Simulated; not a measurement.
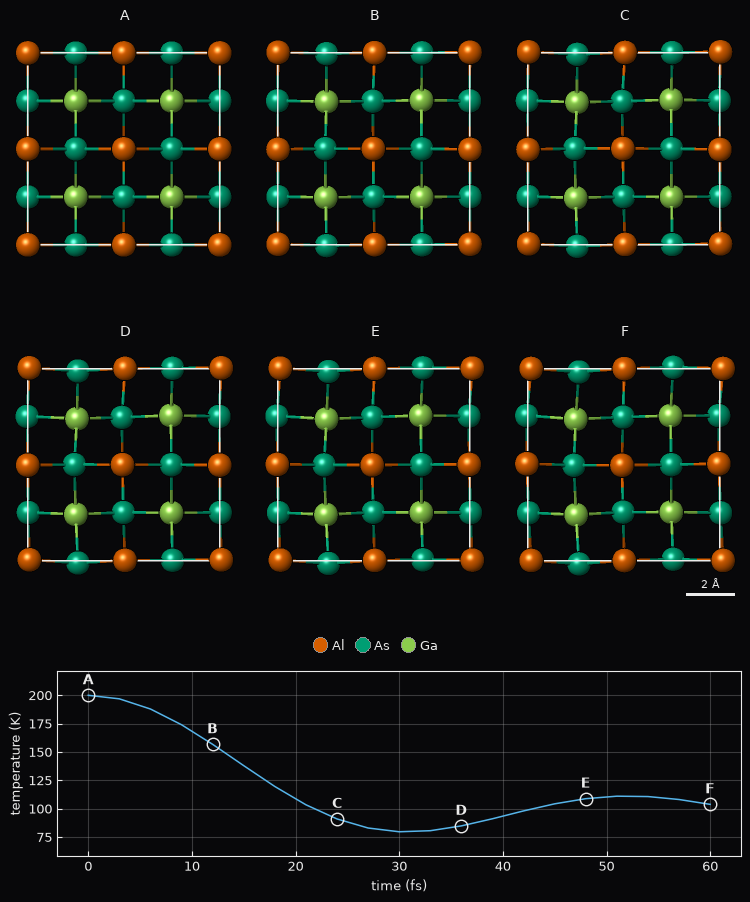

A Born-Oppenheimer molecular dynamics run of a 16-atom cell of AlGaAs₂, 60 fs long. Frames (A at 0 fs, B at 12 fs, C at 24 fs, D at 36 fs, E at 48 fs, F at 60 fs) and the history of the run. A ball-and-stick model of the simulation cell, seen along the c axis. Bonds to atoms that aren't drawn are left out.

Method: DFT, PBEsol, plane waves, PAW. Settings: plane-wave cutoff 420 eV; k-point mesh 2 × 2 × 2; Fermi-Dirac smearing 0.02 eV; constant energy (NVE); velocities drawn for 200 K; time step 3 fs.

Input file:
```yaml
crystal:
  lattice:
    - [8.0310232542, 0.0, 0.0]
    - [0.0, 8.0310232542, 0.0]
    - [0.0, 0.0, 5.662303393]
  atoms:
    - { symbol: Al, position: [0.0, 0.0, 0.0] }
    - { symbol: As, position: [0.0, 0.25, 0.2492713591] }
    - { symbol: Ga, position: [0.25, 0.25, 0.5] }
    - { symbol: As, position: [0.25, 0.0, 0.7507286409] }
    - { symbol: Al, position: [0.0, 0.5, 0.0] }
    - { symbol: As, position: [0.0, 0.75, 0.2492713591] }
    - { symbol: Ga, position: [0.25, 0.75, 0.5] }
    - { symbol: As, position: [0.25, 0.5, 0.7507286409] }
    - { symbol: Al, position: [0.5, 0.0, 0.0] }
    - { symbol: As, position: [0.5, 0.25, 0.2492713591] }
    - { symbol: Ga, position: [0.75, 0.25, 0.5] }
    - { symbol: As, position: [0.75, 0.0, 0.7507286409] }
    - { symbol: Al, position: [0.5, 0.5, 0.0] }
    - { symbol: As, position: [0.5, 0.75, 0.2492713591] }
    - { symbol: Ga, position: [0.75, 0.75, 0.5] }
    - { symbol: As, position: [0.75, 0.5, 0.7507286409] }
kpoints:
  mp_grid: { grid: [2, 2, 2] }
hamiltonian:
  xc: pbesol
scf:
  occupations: { method: fermi_dirac, width: 0.02 }
md:
  ensemble: nve
  temperature: 200
  timestep: 3.0
  n_steps: 20
  initial_velocities: maxwell_boltzmann
  seed: 6918
```

Run as
```bash
dft run input.yaml --threads 4 --pin off --max-ram 3686MiB --backend cpu --events-out ev --progress --plain --runs-dir out
```

**Describe the run.**

In the second half of the run the atoms are, in the root-mean-square, this far from where they began (common drift taken out): Ga 0.09 Å, Al 0.08 Å, As 0.08 Å. The run lasts only 60 fs, too short to tell vibration from diffusion. The mean temperature in the second half is 98 K (standard deviation 12 K). The first frame carries almost no forces, so kinetic energy first flows into potential energy: the temperature drops from 200 to 80 K within 30 fs, and without a thermostat its mean stays below the start. The potential energy in the second half lies on average 12.4 meV per atom above the first frame. The total energy stays between 0 and 0.082 meV per atom of its start. A straight-line fit has a slope that amounts to +0.015 meV per atom over 60 fs (0.1 % of the mean kinetic energy), its mean offset in the second half is 0.3 %, and the ripple about the line is 0.5 % of the kinetic energy's fluctuation. With a drift under 2 % and a ripple under 7 %, the integration is accurate.

Run time: the PBEsol dynamics run behind this (16 atoms in its input) took 1.9 min of wall time on 4 threads of Arm Neoverse N1, with a peak memory of 1.4 GiB. The host was shared with other jobs. The program was a development build.
